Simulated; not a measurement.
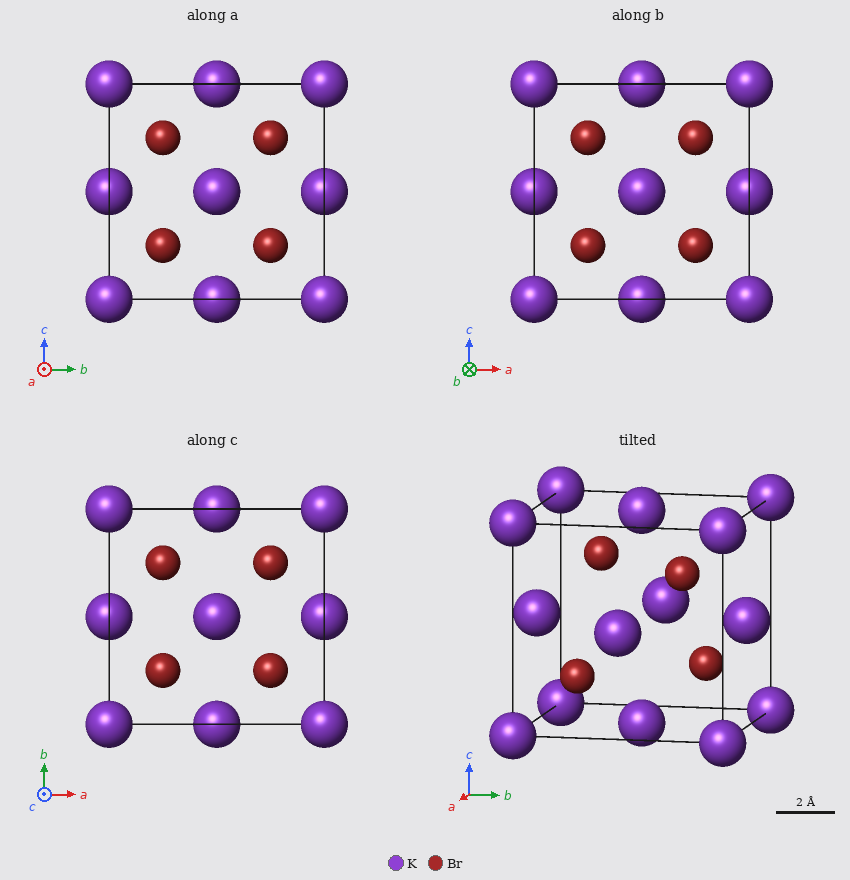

The figure gives a spheres-only picture of the atoms, viewed along the a axis, along the b axis, along the c axis and slightly off an axis. Lines trace the edges of the conventional unit cell.

Lattice parameters: a = 7.4409 Å, b = 7.4409 Å, c = 7.4409 Å, α = 90.000°, β = 90.000°, γ = 90.000°.

### From the views, write a CIF with its space group and independent sites.

```cif
data_structure
_symmetry_space_group_name_H-M 'F -4 3 m'
_symmetry_Int_Tables_number 216
_cell_length_a 7.4409
_cell_length_b 7.4409
_cell_length_c 7.4409
_cell_angle_alpha 90.000
_cell_angle_beta 90.000
_cell_angle_gamma 90.000
_cell_volume 411.98
loop_
_atom_site_label
_atom_site_type_symbol
_atom_site_symmetry_multiplicity
_atom_site_Wyckoff_symbol
_atom_site_fract_x
_atom_site_fract_y
_atom_site_fract_z
_atom_site_occupancy
K1 K 4 a 0.0000 0.0000 0.0000 1
Br1 Br 4 d 0.2500 0.2500 0.7500 1
```

The initial geometry was a structure type filled with these elements by a generator (whether the compound takes this form wasn't checked). Earlier steps of the study may have refined or changed the cell and positions. A calculation with the program used it as input.

Run time: the run behind this (2 atoms in its input, 2 SCF iterations) took 6.1 s of wall time on one thread of Arm Neoverse V1, with a peak memory of 0.29 GiB. Launch command: `dft run input.yaml --threads 1 --pin off --max-ram 2560MiB --backend cpu --events-out ev --progress --plain --runs-dir out`. The host was shared with other jobs. The program was a development build.
